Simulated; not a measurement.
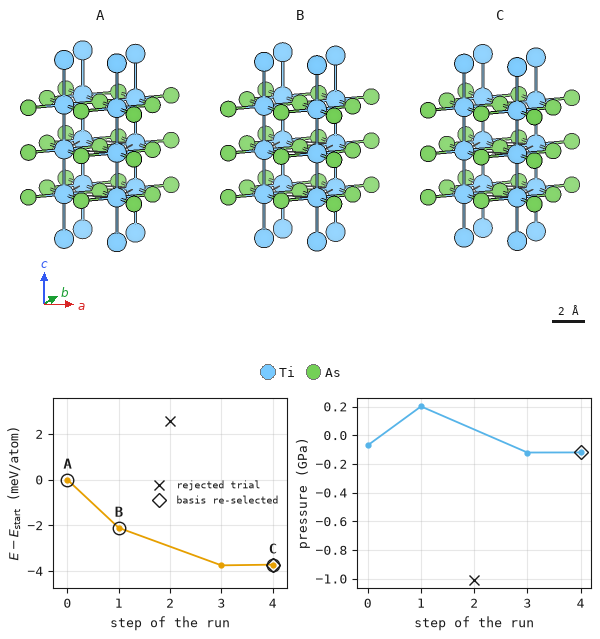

Frames of a relaxation of a crystal of TiAs (a generated structure, set up in P4/mmm) (coarse preliminary run), marked on the history of the run. A ball-and-stick model of the cell of the calculation, repeated 1 × 1 × 2 with one cell outlined, seen slightly off an axis.

Level of theory: DFT PBE+D3(BJ), scalar-relativistic, plane waves, PAW.

The input:
```yaml
crystal:
  lattice:
    - [3.5649741658, 0.0, 0.0]
    - [0.0, 3.5649741658, 0.0]
    - [0.0, 0.0, 2.8992799808]
  atoms:
    - { symbol: Ti, position: [0.0, 0.0, 0.0] }
    - { symbol: As, position: [0.5, 0.5, 0.0] }
basis:
  ecutwfc: 420
kpoints:
  mp_grid: { grid: [6, 6, 6] }
hamiltonian:
  xc: pbe
  dispersion: d3bj
scf:
  occupations: { method: gaussian, width: 0.1 }
  lower_state_search: "off"
output:
  forces: true
  stress: true
  eigenvalues: true
relax:
  adjacent_minimum: "off"
  f_tol: 0.04
  max_steps: 70
  cell: { stress_tol: 0.4 }
```

Run as
```bash
dft run input.yaml --threads 1 --pin off --max-ram 2048MiB --backend cpu --events-out ev --progress --plain --runs-dir out
```

> What happens along the run?

Over 2 accepted moves (4 points after the start) the energy falls by 3.7 meV per atom. All forces vanish by symmetry, so only the cell relaxes. Pressure: −0.07 GPa at the start and −0.12 GPa at the end. The line search rejected the trial step at point 2 of the run, counted from 0. The SCF was repeated once at an unchanged geometry on a basis and grid sized afresh for the cell, which shifted the energy by less than 0.05 meV per atom at most. The atoms keep their places relative to the cell (all moves are under 0.005 Å). Cell: a = b 3.565 → 3.587 Å (+0.6 %), c 2.899 → 2.819 Å (−2.8 %). Volume −1.6 %. Near-neighbour distances that change, for instance: Ti1–Ti1 2.899 → 2.819 Å, Ti1–As2 2.521 → 2.537 Å. The space group stays P4/mmm (No. 123). The run took 7.6 s on 1 thread of Intel(R) Xeon(R) Platinum 8488C (Sapphire Rapids), on a shared host, peak memory 0.4 GiB. Energy changes below include the shifts from bases selected anew. From step 0 to 1: volume −1.0 %, energy −2.1 meV per atom. From step 1 to 4: volume −0.5 %, energy −1.6 meV per atom.

```csv
step,"E − E(0), meV/atom","pressure, GPa","volume, Å³/atom",note
0,0.00,-0.07,18.424,
1,-2.11,0.20,18.230,
2,2.58,-1.01,18.009,rejected
3,-3.75,-0.12,18.137,
4,-3.72,-0.12,18.137,"same geometry, new basis"
```
